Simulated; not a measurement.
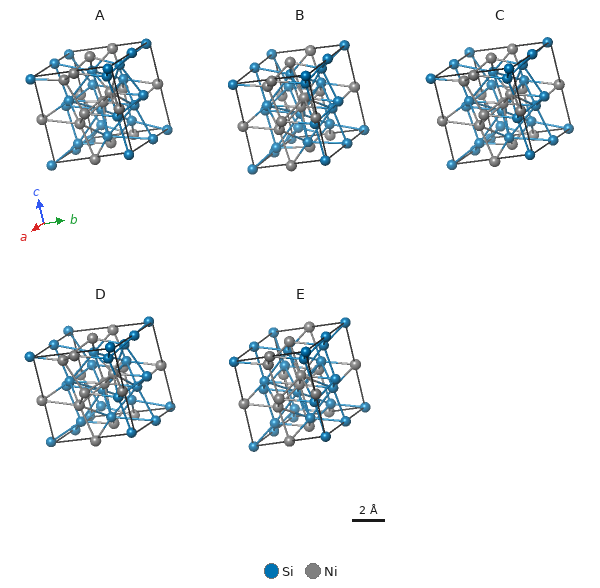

5 geometries from one relaxation of a crystal of Si2Ni (a generated structure, set up in P1) (coarse preliminary run), in shuffled order. A ball-and-stick model of the cell of the calculation, reduced to other axes, seen slightly off an axis. Lengths and directions refer to the drawn axes.

Case: Ni and Si exchanged on 3 pairs of sites drawn at random in a supercell of the crystal.

These are results of DFT PBEsol, scalar-relativistic, plane waves, PAW, not measurements. Set-up: plane-wave cutoff 420 eV; k-point mesh 2 × 2 × 2; occupations gaussian; smearing width 0.1 eV; mesh shifted by (0.5, 0.5, 0.5); no spin polarisation; cell and atoms relaxed; force threshold 0.04 eV/Å; at most 50 steps.

**Order the frames from highest to lowest energy.**

E, B, A, C, D. They are steps 0, 2, 4, 5, 14, at +4.562 eV per cell of the calculation, +1.122 eV per cell of the calculation, +0.390 eV per cell of the calculation, +0.110 eV per cell of the calculation relative to the last. Over 12 accepted moves (14 points after the start) the energy falls by 4.562 eV per cell of the calculation. The largest force component goes from 2.2 to 0.017 eV/Å. The pressure goes from 6.93 to −0.02 GPa. The SCF was repeated twice at an unchanged geometry on a basis and grid sized afresh for the cell, which shifted the energy by 30.3 meV per cell of the calculation at most. A Ni atom moves most relative to the cell: 0.52 Å roughly along [1 −2 1]. Largest moves by element: Ni 0.52 Å, Si 0.48 Å. The drawn cell changes as follows: a 7.625 → 7.434 Å (−2.5 %), b 7.625 → 8.075 Å (+5.9 %), c 7.625 → 7.693 Å (+0.9 %), α 60.0° → 62.5°, β 60.0° → 58.3°, γ 60.0° → 61.8°; the volume changes by +5.9 %. Among the contacts that change: Si–Si 2.684 → 3.548 Å, Si–Si 2.701 → 3.389 Å, Si–Si 2.388 → 2.970 Å, Si–Si 2.722 → 3.259 Å. Among the angles between lasting bonds that change: Ni–Si–Ni 108.0° → 134.1°, Ni–Si–Ni 89.5° → 108.0°, Si–Si–Si 110.2° → 91.7°. The space group stays P1 (No. 1).

Limits of the set-up: the k-point mesh may be coarse for a cell with partly filled bands; an element that often carries a moment was run without spin polarisation.

Time and hardware: the PBEsol cell relaxation behind this (24 atoms in its input) needed 2.4 min of wall time on 4 threads of Intel Xeon Platinum 8259CL (Skylake/Cascade Lake), with a peak memory of 1.1 GiB. The command was `dft run input.yaml --threads 4 --pin off --max-ram 9216MiB --backend cpu --events-out ev --progress --plain --runs-dir out`. The host was shared with other jobs. The program was a development build.
